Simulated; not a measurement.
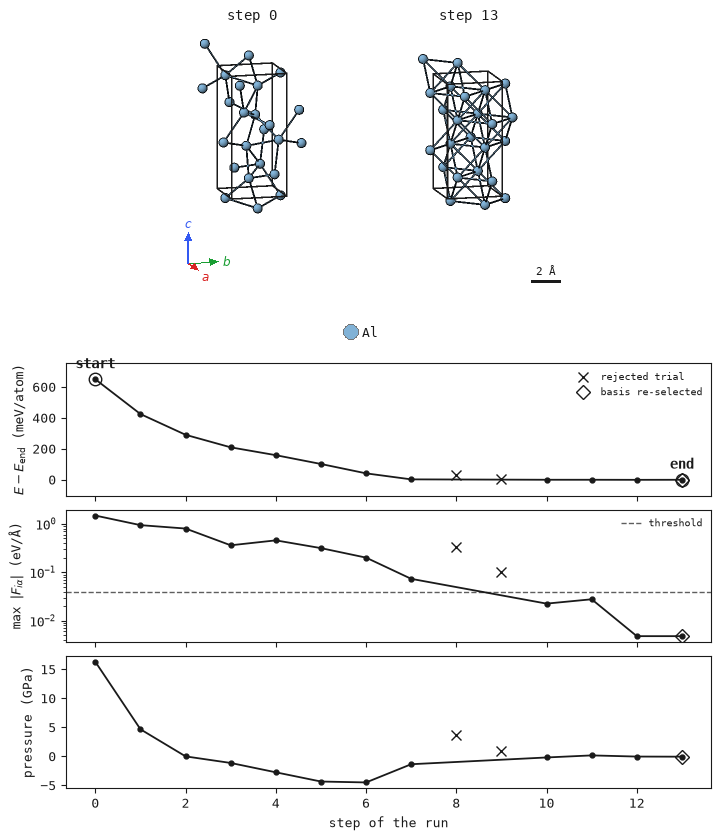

First and last geometry of a relaxation of crystalline Al (a generated structure, set up in P4_3) (coarse preliminary run), with the history of the run. The picture is a ball-and-stick view of the cell of the calculation, seen slightly off an axis.

These are results of DFT PBE, scalar-relativistic, plane waves, PAW, not measurements.

The input:
```yaml
crystal:
  lattice:
    - [4.03153491, 0.0, 0.0]
    - [0.0, 4.03153491, 0.0]
    - [0.0, 0.0, 8.83078862]
  atoms:
    - { symbol: Al, position: [0.08352246, 0.75502767, 0.19144233] }
    - { symbol: Al, position: [0.91647754, 0.24497233, 0.69144233] }
    - { symbol: Al, position: [0.24497233, 0.08352246, 0.94144233] }
    - { symbol: Al, position: [0.75502767, 0.91647754, 0.44144233] }
    - { symbol: Al, position: [0.57925971, 0.58300539, 0.87423151] }
    - { symbol: Al, position: [0.42074029, 0.41699461, 0.37423151] }
    - { symbol: Al, position: [0.41699461, 0.57925971, 0.62423151] }
    - { symbol: Al, position: [0.58300539, 0.42074029, 0.12423151] }
basis:
  ecutwfc: 420
kpoints:
  mp_grid: { grid: [4, 4, 2] }
hamiltonian:
  xc: pbe
scf:
  occupations: { method: gaussian, width: 0.1 }
  lower_state_search: "off"
output:
  forces: true
  stress: true
  eigenvalues: true
relax:
  adjacent_minimum: "off"
  f_tol: 0.04
  max_steps: 70
  cell: { stress_tol: 0.4 }
```

Launched with:
```bash
dft run input.yaml --threads 1 --pin off --max-ram 2560MiB --backend cpu --events-out ev --progress --plain --runs-dir out
```

> What do the curves and the structures tell?

It converged. The largest moves relative to the cell, 1.00 Å, are those of Al5, Al6, Al7 and Al8. Al6 goes roughly along [−3 −3 1]. The drawn cell changes as follows: a = b 4.032 → 4.002 Å (−0.7 %), c 8.831 → 8.245 Å (−6.6 %); the volume changes by −8.0 %. Some distances before and after: Al5–Al7 4.035 → 2.873 Å, Al1–Al3 3.553 → 2.873 Å, Al1–Al5 3.530 → 2.875 Å, Al1–Al5 (another image) 3.510 → 2.873 Å. Among the angles between lasting bonds that change: Al3–Al1–Al6 132.2° → 179.9°, Al6–Al1–Al8 107.3° → 60.5°, Al3–Al1–Al8 82.7° → 119.5°. The space group (tolerance 0.01 Å) goes from P4_3 (No. 78) to I4/mmm (No. 139). Over 10 accepted moves (13 points after the start) the energy falls by 650 meV per atom. The largest force component goes from 1.5 to 0.0048 eV/Å. Pressure: 16.31 GPa at the start and −0.05 GPa at the end. The line search rejected the trial steps at points 8, 9 of the run, counted from 0. At 1 point the geometry stayed and the basis and grid were re-selected for the new cell (energy shift of 0.3 meV per atom at most each time). The run took 45 s on 1 thread of Arm Neoverse V1, on a shared host, peak memory 0.31 GiB.

Limits of the set-up: the k-point mesh may be coarse for a cell with partly filled bands.
